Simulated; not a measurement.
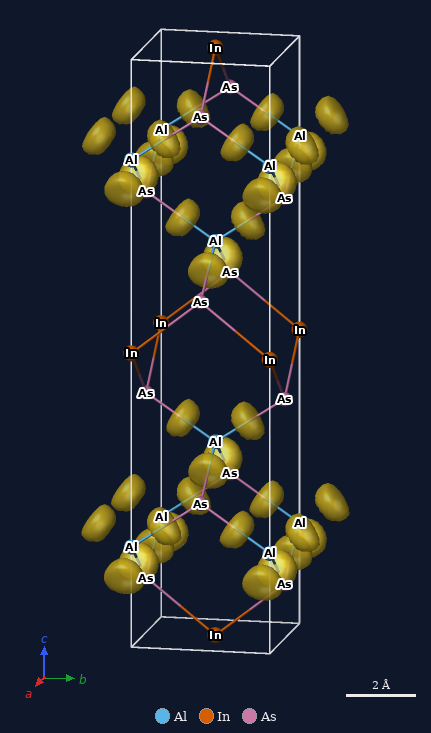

Al₂InAs₃. Isosurface of the ELF at 0.8 (yellow), seen slightly off an axis. Only the valence region is drawn (cores and ρ < 0.01 e/Å³ removed). Sticks mark near contacts.

Space group I-4m2; a structure generated by program, which may or may not match a known phase; computed pressure about −2 GPa in this cell.

These are results of an electronic-structure code, DFT PBEsol, scalar-relativistic, plane waves, PAW, not measurements.

```xyz
12
Lattice="4.1501 0.0000 0.0000 0.0000 4.1501 0.0000 0.0000 0.0000 17.6615" Properties=species:S:1:pos:R:3 pbc="T T T"
Al    2.0751    2.0751    5.8166
Al    0.0000    0.0000   14.6474
Al    0.0000    0.0000    3.0141
Al    2.0751    2.0751   11.8449
In    2.0751    2.0751    0.0000
In    0.0000    0.0000    8.8307
As    2.0751    0.0000    7.1935
As    0.0000    2.0751   16.0243
As    2.0751    0.0000    1.6372
As    0.0000    2.0751   10.4680
As    0.0000    2.0751    4.4154
As    2.0751    0.0000   13.2461
```

> Describe the localisation domains.

The ELF exceeds this value in 16 regions between bonded Al–As atoms (shared pairs), counted in one cell of 12 atoms. Regions shared between cells count once. Along the contacts the grid gives the following. Al–As (2.49 Å): the ELF peaks at about 0.90 between the atoms; a shared electron pair. In–As (2.64 Å): the ELF peaks at about 0.75 between the atoms.

> How much charge does the calculation move between the atoms?

Electrons move from Al and In towards As. Bader charges: Al +1.90, In +0.71 and As −1.89 to −1.31 e.

> Metal or insulator at this level of theory?

It is gapped, with a Kohn–Sham gap of 0.76 eV at the computed k-points, an upper bound to the gap of this method.

Timing: a run of the PBEsol single point behind this (6 atoms in its input) took 94 s of wall time on 4 threads of Arm Neoverse V2, with a peak memory of 1.4 GiB. The command was `dft run input.yaml --threads 4 --pin off --max-ram 8192MiB --backend cpu --events-out ev --progress --plain --runs-dir out`. The host was shared, so the time is rough. The program was a development build.
